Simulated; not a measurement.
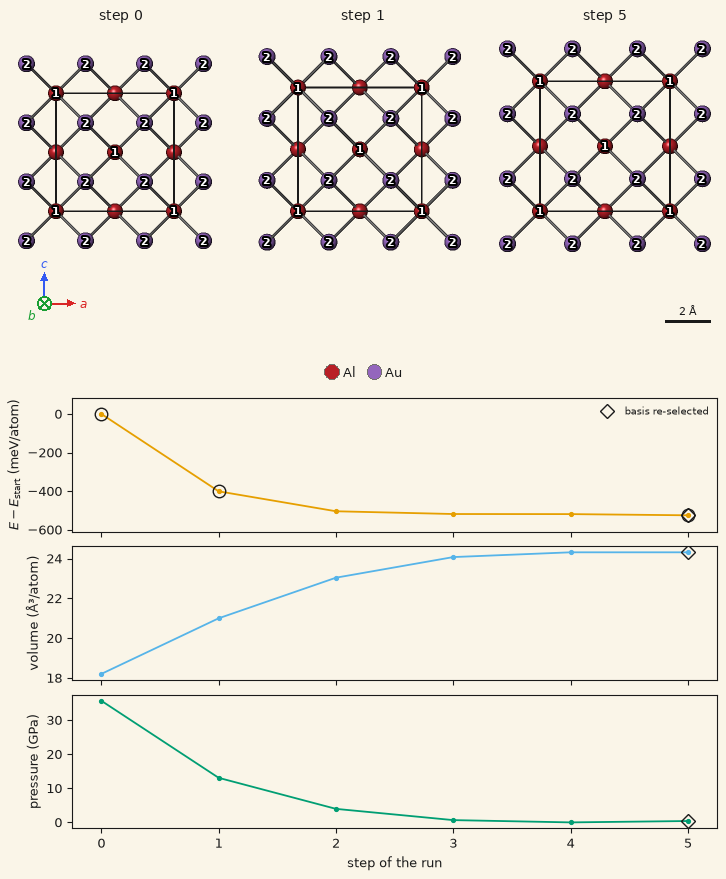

Frames of a relaxation of crystalline AlAu (built on the zinc blende_216 type) (coarse preliminary run), marked on the history of the run. Style: ball-and-stick. Shown: the conventional cell (4 times the calculation's cell), along the b axis. Lengths and directions refer to the drawn axes.

Case: zinc blende type (F-43m, No. 216).

Computed with an electronic-structure code, DFT PBE, scalar-relativistic, plane waves, PAW. Settings: plane-wave cutoff 420 eV; k-point mesh 6 × 6 × 6; occupations gaussian; smearing width 0.1 eV; no spin polarisation; cell and atoms relaxed; force threshold 0.04 eV/Å; at most 70 steps.

Question: Describe the path.

Answer: Over 4 accepted moves (5 points after the start) the energy falls by 525 meV per atom. All forces vanish by symmetry, so only the cell relaxes. Pressure: 35.66 GPa at the start and 0.40 GPa at the end. The SCF was repeated once at an unchanged geometry on a basis and grid sized afresh for the cell, which shifted the energy by 6.2 meV per atom at most. The atoms keep their places relative to the cell (all moves are under 0.005 Å). The drawn cell changes as follows: a = b = c 5.261 → 5.794 Å (+10.1 %); the volume changes by +33.6 %. Near-neighbour distances that change, for instance: Al1–Au2 2.278 → 2.509 Å. The space group stays F-43m (No. 216). The run took 7.5 s on 1 thread of Arm Neoverse V1, on a shared host, peak memory 0.3 GiB. Energy changes below include the shifts from bases selected anew. From step 0 to 1: volume +15.3 %, energy −401 meV per atom. From step 1 to 5: volume +15.8 %, energy −124 meV per atom.
